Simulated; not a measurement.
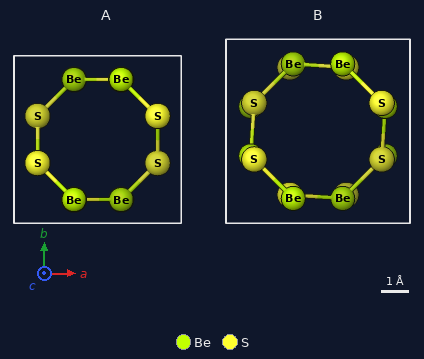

Two geometries of a crystal of BeS (a generated structure, set up in P4_2/ncm) (coarse preliminary run), drawn at one scale. One is the start of a relaxation, the other its converged end. A ball-and-stick model of the cell of the calculation, seen along the c axis.

All numbers below come from DFT PBE, scalar-relativistic, plane waves, PAW. (plane-wave cutoff 420 eV; k-point mesh 4 × 4 × 4; occupations gaussian; smearing width 0.1 eV; no spin polarisation; cell and atoms relaxed; force threshold 0.04 eV/Å; at most 70 steps)

**Which geometry has the lower energy?**

Structure B is the relaxed one. Over 5 accepted moves (7 points after the start) the energy falls by 439 meV per atom. Largest force component: 1.9 eV/Å at the start, 0.00045 eV/Å at the end. The pressure goes from 34.14 to 0.07 GPa. The line search rejected the trial step at point 3 of the run, counted from 0. The SCF was repeated once at an unchanged geometry on a basis and grid sized afresh for the cell, which shifted the energy by 0.9 meV per atom at most. The largest moves relative to the cell, 0.23 Å, are those of S atoms. By element the largest moves are S 0.23 Å, Be 0.17 Å. The volume changes by +26.5 %, with a = b 6.267 → 6.896 Å (+10.0 %), c 5.473 → 5.720 Å (+4.5 %). Some distances before and after: S–S 2.499 → 2.993 Å, S–S 2.767 → 3.105 Å, Be–S 1.922 → 2.125 Å, Be–S 1.933 → 2.099 Å. Among the angles between lasting bonds that change: S–Be–S 81.1° → 89.5°, Be–S–Be 130.5° → 138.9°, S–Be–S 130.5° → 123.2°. The space group stays P4_2/ncm (No. 138).

Cost: the PBE cell relaxation behind this (16 atoms in its input) took 2.2 min on one thread of Arm Neoverse V1, with a peak memory of 0.52 GiB. Launch command: `dft run input.yaml --threads 1 --pin off --max-ram 2560MiB --backend cpu --events-out ev --progress --plain --runs-dir out`. The host was shared, so the time is rough. The program was a development build.
